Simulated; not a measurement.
# Pt: a changed input and its effect

System: Pt (I4₁/amd, 2 atoms in the cell).
Method of the first run: DFT, PBE, PAW with the program's default frozen-core files, scalar-relativistic, no spin polarisation.

Text and figures count atoms from 1; the logs count them from 0 in places.

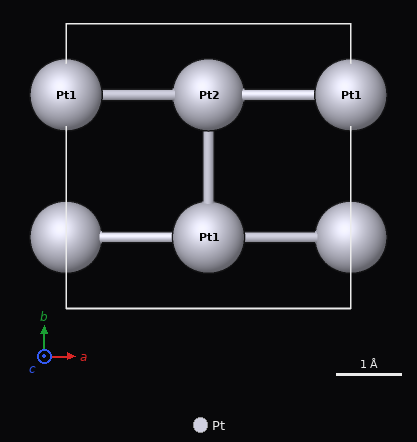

Figure 1. The structure (ball-and-stick view of the cell 2 times as large as that of the calculation, set on its symmetry axes, along the c axis; atoms are numbered from 1 in the order of the input). Near neighbours in the crystal (not all of them lie inside the picture): Pt has 6 Pt at 2.29 to 2.38 Å.

Input file, the first run:
```yaml
crystal:
  lattice:
    - [-2.2129677203, 2.2129677203, 1.1914009191]
    - [2.2129677203, -2.2129677203, 1.1914009191]
    - [2.2129677203, 2.2129677203, -1.1914009191]
  atoms:
    - { symbol: Pt, position: [-0.375, -0.125, -0.25] }
    - { symbol: Pt, position: [0.375, 0.125, 0.25] }
kpoints:
  mp_grid: { grid: [16, 16, 16] }
scf:
  occupations: { method: fermi_dirac, width: 0.05 }
hamiltonian:
  xc: pbe
  pseudopotentials: { kind: paw }
output:
  forces: true
  stress: true
  eigenvalues: true
  populations: true
```

Command:
```bash
dft run input.yaml --threads 1 --pin off --max-ram 2048MiB --backend cpu --events-out ev --progress --plain --runs-dir out
```

Hardware: 1 thread of Intel Xeon (Granite Rapids), 32 GiB of memory available, shared host.

Output, shortened to warnings, some set-up lines, iterations and results (the first run):
```
Basis set: ecut = 420 eV, 451 PW (Γ), exchange–correlation on 48×48×48 points (8 copies of the dense FFT grid, shifted against one another)
Symmetry: 16 space group operations
k-points: 349 of 4096
Initial density: superposition of atomic densities (neutral atoms: chi_scale 0, normalization atom), corrected by the library's trained network
[...]
SCF iter   1: F=—  HF=-25040.395772 eV  |F-HF|=—  |Δ(HF+E_count)|=         —  Δρ=1.09e-2  dr2=8.37e-3  ethr=1.77e-3  ⟨swp⟩=6.0  Hψ=33182  notcnv=0
SCF iter   2: F=—  HF=-25040.391837 eV  |F-HF|=—  |Δ(HF+E_count)|=   3.94e-3  Δρ=6.04e-3  dr2=2.65e-3  ethr=2.32e-5  ⟨swp⟩=1.8  Hψ=11876  notcnv=0
SCF iter   3: F=—  HF=-25040.390192 eV  |F-HF|=—  |Δ(HF+E_count)|=   1.65e-3  Δρ=4.35e-4  dr2=1.89e-5  ethr=7.36e-6  ⟨swp⟩=2.9  Hψ=13105  notcnv=0
SCF iter   4: F=—  HF=-25040.390184 eV  |F-HF|=—  |Δ(HF+E_count)|=   7.67e-6  Δρ=1.34e-4  dr2=2.49e-6  ethr=5.24e-8  ⟨swp⟩=2.0  Hψ=12648  notcnv=0
SCF iter   5: F=-25040.390184 eV  HF=-25040.390184 eV  |F-HF|=1.65e-9  |Δ(HF+E_count)|=   4.70e-7  Δρ=1.49e-5  dr2=1.28e-8  ethr=6.93e-9  ⟨swp⟩=2.1  Hψ=11612  notcnv=0
SCF iter   6: F=-25040.390184 eV  HF=-25040.390184 eV  |F-HF|=9.09e-11  |Δ(HF+E_count)|=   7.02e-9  Δρ=2.04e-6  dr2=2.60e-10  ethr=3.55e-11  ⟨swp⟩=2.1  Hψ=25144  notcnv=0
SCF 1 converged in 6 iterations: F = -25040.390184 eV  dr2 = 2.60e-10
SCF converged after 6 iterations
Free energy (F): -25040.390184 eV
Harris-Foulkes:  -25040.390184 eV  (|F-HF|=9.09e-11)
Internal energy: -25040.379716 eV  (E = F + TS)
E sigma→0 (E₀):  -25040.384950 eV
Entropy (-TS):   -0.010468 eV (-5.234 meV/atom)
Fermi energy:    32.447384 eV
--- Per-component energies (eV) ---
  E_band       = 11.515709
  E_kinetic    = 1316.642764
  E_local      = -2364.142568  (includes V_loc(G=0)·N_el)
  E_nonlocal   = 404.720208
  E_hartree    = 931.930665
  E_xc         = -536.250522
  E_vxc        = -622.768507  (∫ρ·V_xc dr)
  E_paw        = -18914.227974  (= ΣΔE_a)
  E_vpaw       = -586.798531  (= ΣTr[D̂ρ^β])
  E_aug_tail   = 0.000425  (compensation charges beyond the density's cutoff)
  E_ewald      = -5879.052713
  E_smearing   = -0.010468  (= −TS)
  E_closure    = 0.000000  (closes the sum)
  Σ components = -25040.390184   (vs F -25040.390184, Δ=0.00e0)
--- Forces (eV/Å), atoms counted from 1 ---
  atom   1  Pt     0.00000000    -0.00000000     0.00000000
  atom   2  Pt     0.00000000    -0.00000000     0.00000000
  max |Σ_I F_I| component: 1.67e-16 eV/Å
--- Stress (GPa, compression-positive) ---
      217.696067       0.000000       0.000000
        0.000000     217.696067       0.000000
        0.000000       0.000000     217.695476
  P = ⅓ Tr σ = 217.6959 GPa (2176.959 kbar)
--- Löwdin populations: 2 sites ---
  site symbol       q [e]
     0     Pt     17.8440
     1     Pt     17.8440
  spilling = 0.008665 (of n_electrons = 36.000000)
```

The input of the second run differs as follows (lines with − go, lines with + come):
```diff
-  pseudopotentials: { kind: paw }
+  pseudopotentials: { kind: all_electron, lapw: { basis_error: 0.001 } }
```

Predict how the results change.

The total energies belong to different models, so their difference says nothing on which is more stable or more accurate. The pressure goes from 217.70 to 217.54 GPa. The SCF takes 8 iterations against 6. The plane waves at Γ go from 451 to 453. On the same kind of shared host the second run took about 21 times as long. The two runs start from different initial densities, which also moves the count.

Output, shortened to warnings, some set-up lines, iterations and results (the second run):
```
Basis set: ecut = 428.9319178469449 eV, 453 PW (Γ), FFT grids on a1+a2, a2, a3, exchange–correlation at level 2
Symmetry: 16 space group operations
k-points: 349 of 4096
Initial density: superposition of atomic densities (chi_scale 0.1, normalization cell)
[...]
SCF iter   1: F=—  HF=-1001909.330945 eV  |F-HF|=—  |Δ(HF+E_count)|=         —  Δρ=4.63e-2  dr2=2.76e-1  ethr=2.87e-4  ⟨swp⟩=3.0  Hψ=122584  notcnv=0
SCF iter   2: F=—  HF=-1001909.027177 eV  |F-HF|=—  |Δ(HF+E_count)|=   3.04e-1  Δρ=2.01e-2  dr2=5.55e-2  ethr=2.87e-4  ⟨swp⟩=2.0  Hψ=61428  notcnv=0
SCF iter   3: F=—  HF=-1001909.012035 eV  |F-HF|=—  |Δ(HF+E_count)|=   1.51e-2  Δρ=1.23e-2  dr2=2.44e-2  ethr=5.78e-5  ⟨swp⟩=2.0  Hψ=58051  notcnv=0
SCF iter   4: F=—  HF=-1001909.008663 eV  |F-HF|=—  |Δ(HF+E_count)|=         —  Δρ=5.84e-3  dr2=6.51e-3  ethr=2.54e-5  ⟨swp⟩=2.0  Hψ=58061  notcnv=0
SCF iter   5: F=—  HF=-1001909.009326 eV  |F-HF|=—  |Δ(HF+E_count)|=   6.64e-4  Δρ=1.88e-3  dr2=7.78e-4  ethr=6.78e-6  ⟨swp⟩=2.0  Hψ=58174  notcnv=0
SCF iter   6: F=—  HF=-1001909.009434 eV  |F-HF|=—  |Δ(HF+E_count)|=   1.07e-4  Δρ=4.77e-4  dr2=3.29e-5  ethr=3.43e-8  ⟨swp⟩=2.0  Hψ=99338  notcnv=0
SCF iter   7: F=—  HF=-1001909.009434 eV  |F-HF|=—  |Δ(HF+E_count)|=   1.62e-7  Δρ=8.01e-5  dr2=8.52e-7  ethr=3.42e-8  ⟨swp⟩=2.0  Hψ=58045  notcnv=0
SCF iter   8: F=-1001909.009434 eV  HF=-1001909.009434 eV  |F-HF|=9.66e-9  |Δ(HF+E_count)|=   3.02e-8  Δρ=1.63e-5  dr2=3.65e-8  ethr=8.88e-10  ⟨swp⟩=2.0  Hψ=58045  notcnv=0
SCF 1 converged in 8 iterations: F = -1001909.009434 eV  dr2 = 3.65e-8
SCF converged after 8 iterations
Free energy (F): -1001909.009434 eV
Harris-Foulkes:  -1001909.009434 eV  (|F-HF|=9.66e-9)
Internal energy: -1001908.998975 eV  (E = F + TS)
E sigma→0 (E₀):  -1001909.004204 eV
Entropy (-TS):   -0.010459 eV (-5.229 meV/atom)
Fermi energy:    39.544448 eV
--- Per-component energies (eV) ---
  E_band       = -11543.679886
  E_kinetic    = 1137871.465372
  E_xc         = -19401.908733
  E_electrostatic = -2120378.555615  (all electrons and nuclei)
  E_smearing   = -0.010459  (= −TS)
  E_closure    = -0.000000  (closes the sum)
  E_atoms      = -1001902.435662  (free atoms, spherical and without spin; not in F)
  Σ components = -1001909.009434   (vs F -1001909.009434, Δ=0.00e0)
  Basis errors (estimates in eV, not in F): energy 3.4e-4 per atom: plane waves 3.0e-4 (1.6e-4 summed), levels above the bands 5.6e-191, relativity 1.9e-8, radial functions 4.2e-5, core shells 4.3e-7; eigenvalues (radial functions only) 6.6e-6; not estimated: angular momenta, meshes, grids; target …
--- Forces (eV/Å), atoms counted from 1 ---
  atom   1  Pt     0.00000000    -0.00000000     0.00000000
  atom   2  Pt    -0.00000000    -0.00000000     0.00000000
  max |Σ_I F_I| component: 1.39e-16 eV/Å
--- Stress (GPa, compression-positive) ---
      217.560757       0.000000      -0.000000
        0.000000     217.560757       0.000000
       -0.000000       0.000000     217.503051
  P = ⅓ Tr σ = 217.5415 GPa (2175.415 kbar)
--- Löwdin populations: 2 sites ---
  site symbol       q [e]
     0     Pt     77.8552
     1     Pt     77.8552
  spilling = 0.001857 (of n_electrons = 156.000000)
```

The two runs side by side:

```tsv
quantity	the first run	the second run
outcome	converged	converged
free energy per atom (eV)	−12520.1951	−500954.5047
energy per atom, smearing taken to zero (eV)	−12520.1925	−500954.5021
pressure (GPa)	217.70	217.54
largest force (eV/Å)	0.000	0.000
SCF iterations	6	8
irreducible k-points	349	349
plane waves at Γ	451	453
wall time (shared host)	5.1 s	1.8 min
```

For both runs: Spin–orbit coupling is left out, which matters for Pt. The cell is under a pressure of 218 GPa at this level, so it is not at its volume of zero pressure.
